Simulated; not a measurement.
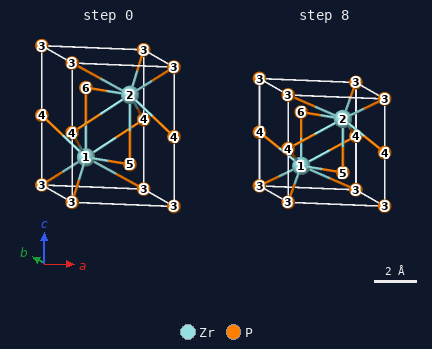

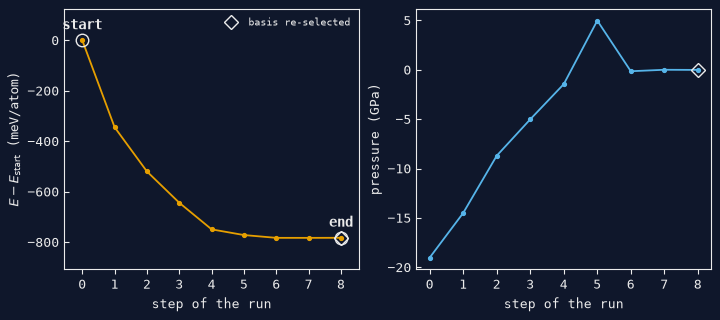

First and last geometry of a relaxation of a crystal of ZrP$_{2}$ (a generated structure, set up in P6_3/mmc) (coarse preliminary run), with the history of the run. Style: ball-and-stick. Shown: the cell of the calculation, slightly off an axis.

Level of theory: DFT PBE, scalar-relativistic, plane waves, PAW. Set-up: plane-wave cutoff 420 eV; k-point mesh 6 × 6 × 4; occupations gaussian; smearing width 0.1 eV; no spin polarisation; cell and atoms relaxed; force threshold 0.04 eV/Å; at most 70 steps.

**Did the run converge, and what did it change?**

It converged. Over 7 accepted moves (8 points after the start) the energy falls by 783 meV per atom. All forces vanish by symmetry, so only the cell relaxes. Pressure: −19.02 GPa at the start and −0.01 GPa at the end. The SCF was repeated once at an unchanged geometry on a basis and grid sized afresh for the cell, which shifted the energy by 0.3 meV per atom at most. No atom moves by more than 0.005 Å relative to the cell. Cell: a = b 4.984 → 4.720 Å (−5.3 %), c 6.740 → 5.194 Å (−22.9 %). Volume −30.9 %. Some distances before and after: P3–P4 3.370 → 2.597 Å, Zr1–P6 3.370 → 2.597 Å, Zr1–P3 3.335 → 3.019 Å, Zr1–P5 2.878 → 2.725 Å. Bond angles that change, for instance: Zr1–P3–Zr1 96.7° → 102.9°, Zr1–P3–Zr2 83.3° → 77.1°. The space group stays P6_3/mmc (No. 194).

Timing: the PBE cell relaxation behind this (6 atoms in its input) took 38 s on one thread of Arm Neoverse V2, with a peak memory of 0.41 GiB. Launch command: `dft run input.yaml --threads 1 --pin off --max-ram 2560MiB --backend cpu --events-out ev --progress --plain --runs-dir out`. The host was shared, and the program was a development build.
